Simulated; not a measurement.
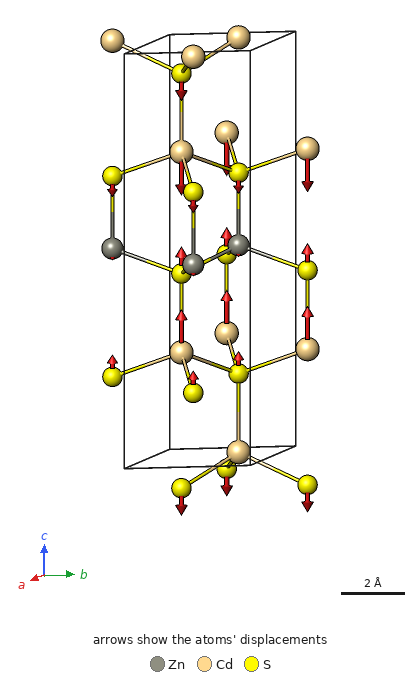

Normal modes of solid ZnCd₃S₄ (a generated structure), at the zone centre. The optical levels lie at 36 (×2), 37 (×2), 54 (×2), 100, 108, 147, 199 (×2), 229, 231 (×2), 236 (×2), 242 (×2), 287, 290, 308 cm⁻¹. One mode is drawn. Displacements are drawn as red arrows; their common scale and sign are arbitrary. The picture is a ball-and-stick view of the cell of the calculation, seen slightly off an axis.

Theory: DFT PBE, scalar-relativistic, plane waves, PAW. (plane-wave cutoff 420 eV; k-point mesh 12 × 12 × 2; occupations fixed; no spin polarisation)

Frequencies are those without the non-analytic (LO–TO) term.

Question: To which level does it belong?

Answer: The level at 100 cm⁻¹. This is the A₁ mode, optical level 4 of 14, counted from below, infrared- and Raman-active by symmetry. All motion is along c; the kinetic energy is shared as Cd 87 %, S 13 %. Its infrared intensity is 0.0019 (D/Å)²/amu.

Run time: a run of the PBE phonon calculation behind this needed 29 min on 4 threads of Arm Neoverse V2, with a peak memory of 3.7 GiB. The host was shared, so the time is rough. The program was a development build.
